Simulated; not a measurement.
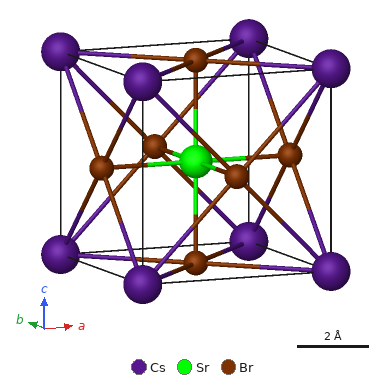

Ball-and-stick representation of a periodic structure, projected slightly off an axis. The parallelepiped is the conventional unit cell.

CsSrBr3, cubic perovskite, space group Pm-3m (No. 221), a = 5.815 Å, b = 5.815 Å, c = 5.815 Å, α = 90.00°, β = 90.00°, γ = 90.00°. The structure was taken from a structure type filled with these elements by a generator (whether the compound takes this form wasn't checked). The cell was then strained or its atoms displaced on purpose. The program was used for an electronic-structure calculation on it.

This one geometry was computed with an electronic-structure code (DFT, plane waves, PAW) at three levels of theory: r2SCAN, PBE and HSE06. It was relaxed with r2SCAN and then strained.

Question: How does the band gap change with the level of theory?

Answer: PBE: a gap of 4.42 eV, indirect; r2SCAN: a gap of 5.11 eV, indirect; HSE06: a gap of 5.56 eV, indirect.

Question: Collect the results in a table.

Answer:
| level | cutoff (eV) | k-mesh of the run's cell | gap (eV) | pressure (GPa) |
| --- | --- | --- | --- | --- |
| r2SCAN | 500 | 4×4×4 | 5.11 | 1.7 |
| PBE | 420 | 4×4×4 | 4.42 | 2.2 |
| HSE06 | 420 | 4×4×4 | 5.56 | 2.0 |

Gaps are taken on the k-mesh, the band path or extra points of each run.

Wall times with 5 atoms in the input: PBE single point, 1.3 s; r2SCAN single point, 2.8 s; HSE06 single point, 53 s. They ran on 4 threads of Arm Neoverse V2. Launch command: `dft run input.yaml --threads 4 --pin off --max-ram 4608MiB --backend cpu --events-out ev --progress --plain --runs-dir out`. This isn't a like-for-like benchmark. The hosts were shared, so the times are rough. The program was a development build.
